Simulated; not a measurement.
Consider Sn.

```xyz
1
Lattice="3.1865 0.0000 0.0000 0.0000 3.1865 0.0000 0.0000 0.0000 3.1865" Properties=species:S:1:pos:R:3 pbc="T T T"
Sn    0.0000    0.0000    0.0000
```

Space group Pm-3m; set up as Sn, simple cubic; a generated structure, not necessarily the stable one; changed on purpose from its base cell (volume × 1.08); computed pressure about −2 GPa in this cell.

The calculation used DFT, revPBE, plane waves (420 eV) with PAW, scalar-relativistic.

Predict the valence pseudo-density and electron localisation function between the atoms.

Answer. Sn–Sn (3.19 Å): the density is about 0.19 e/Å³ at the midpoint; the ELF is about 0.50 at the midpoint.

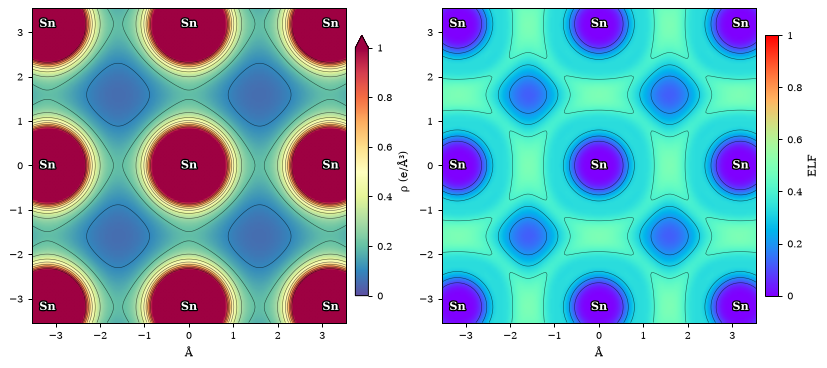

Computed valence pseudo-density and electron localisation function on the (010) plane of the conventional cell, in this order. 

The density is the valence pseudo-density of a PAW calculation; it isn't the true density close to the nuclei.

The revPBE equation of state behind this took 0.88 s of wall time on 2 threads (processor not recorded). The program was a development build.
